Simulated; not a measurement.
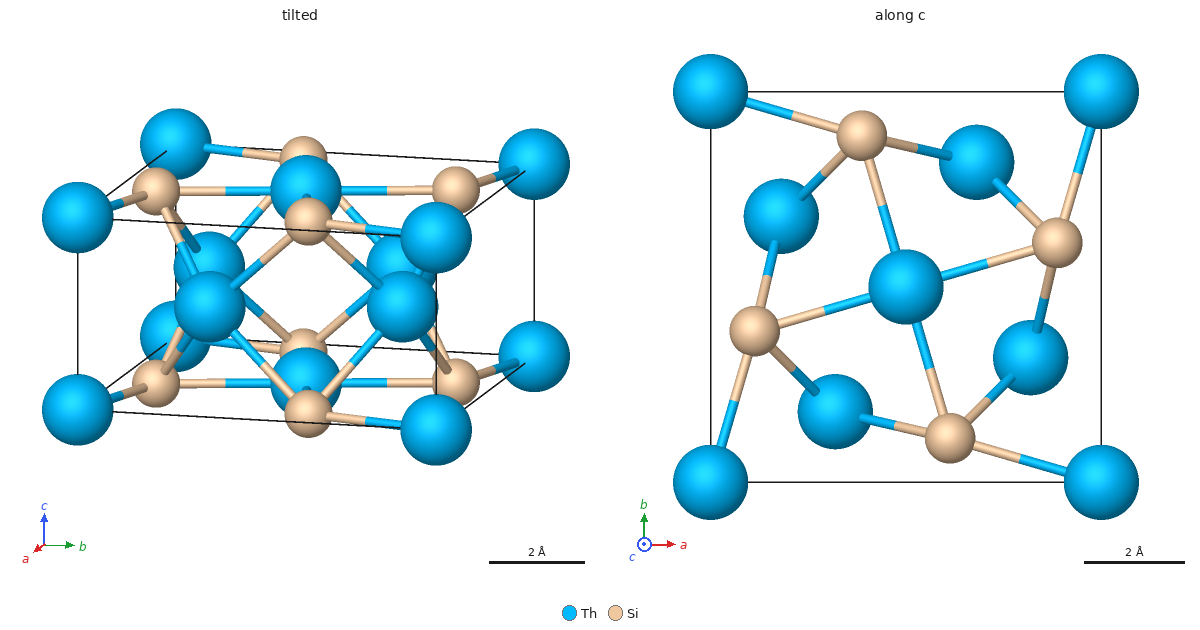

Drawn in the ball-and-stick manner and seen slightly off an axis and along the c axis. The conventional unit cell is outlined; an atom on or near a face, edge or corner is repeated at each equivalent position.

Th3Si2, space group P4/mbm (No. 127), a = 7.851 Å, b = 7.851 Å, c = 4.151 Å, α = 90.00°, β = 90.00°, γ = 90.00°. The structure was taken from a structure type known for this compound. Earlier steps of the study may have refined or changed the cell and positions. It went into a calculation with the program.

This one geometry was computed with an electronic-structure code (DFT, plane waves, PAW) at five levels of theory: PBE, r2SCAN, PBE with spin-orbit coupling, LDA and PBEsol.

Which level gives the highest pressure at this volume, and what does that say about its equilibrium volume?

Answer. Highest: PBE (0.0 GPa) and r2SCAN (0.5 GPa), which points to the largest equilibrium volume. Lowest, with the smallest volume: LDA (-4.8 GPa). Levels within 0.5 GPa of each other can't be told apart.

How does the band gap change with the level of theory?

Answer. All levels give a metal.

Collect the results in a table.

Answer.
| level | cutoff (eV) | k-mesh of the run's cell | gap (eV) | pressure (GPa) |
| --- | --- | --- | --- | --- |
| PBE | 420 | 4×4×6 | metal | 0.0 |
| r2SCAN | 500 | 4×4×6 | metal | 0.5 |
| PBE with spin-orbit coupling | 420 | 4×4×6 | metal | -0.3 |
| LDA | 420 | 4×4×6 | metal | -4.8 |
| PBEsol | 420 | 4×4×6 | metal | -3.2 |

Gaps are taken on the k-mesh or band path of each run.

Wall time of the runs with 10 atoms in the input: PBEsol single point, 11 s; LDA single point, 12 s; r2SCAN single point, 17 s; PBE single point, 52 s; PBE single point with spin-orbit coupling, 83 s. They ran on 4 threads (processor not recorded). This isn't a like-for-like benchmark. The program was a development build.
